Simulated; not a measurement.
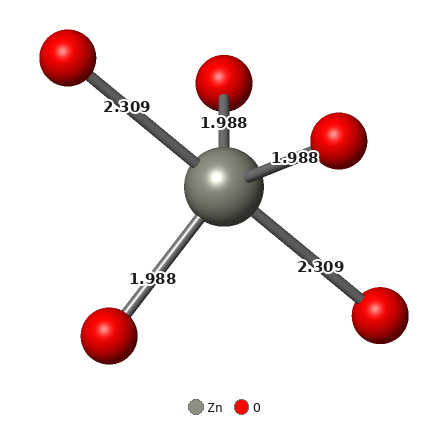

The surroundings of site Zn1 (at 0.333, 0.667, 0.250) in ZnO (P6_3/mmc), with bond lengths in Å.

Source of the atomic positions: the end point of a relaxation with DFT PBE, scalar-relativistic, plane waves, PAW; the starting structure was generated, so it need not be a known form of this composition.

```
Zn O
1.0
     3.44418    0.00000    0.00000
    -1.72209    2.98275    0.00000
     0.00000    0.00000    4.61775
Zn O
2 2
Direct
  0.33333 0.66667 0.25000
  0.66667 0.33333 0.75000
  0.66667 0.33333 0.25000
  0.33333 0.66667 0.75000
```

Bond valence s = exp((R0 − d)/b), R0 fitted to published crystal structures with b = 0.37 Å; R0 in Å: Zn2+–O 1.689.

> Calculate the bond-valence sum of Zn1 from the bonds drawn.

3 × 0.446 + 2 × 0.187 = 1.71 v.u., against a formal valence of 2: underbonded (bonds long for this ion) by 0.29.

> And over the whole structure?

```json
{"site": "Zn1", "x, y, z": "0.333, 0.667, 0.250", "formal valence": "+2", "bond-valence sum": "1.73", "difference": "-0.27"}
{"site": "O1", "x, y, z": "0.667, 0.333, 0.250", "formal valence": "−2", "bond-valence sum": "1.73", "difference": "-0.27"}
```

These sums include all anions within 5 Å. The global instability index (root mean square of the differences over all atoms) is 0.27 v.u.: above 0.2, which by the usual rule of thumb marks a strained structure, or a parameter that doesn't suit the bond. Cells relaxed with PBE tend to have slightly long bonds, which would lower such sums; a cell held at other lengths needn't follow.

Run time: the PBE cell relaxation behind this (4 atoms in its input) needed 10 s of wall time on one thread of Arm Neoverse V1, with a peak memory of 0.34 GiB. Launch command: `dft run input.yaml --threads 1 --pin off --max-ram 2048MiB --backend cpu --events-out ev --progress --plain --runs-dir out`. The host was shared with other jobs. The program was a development build.
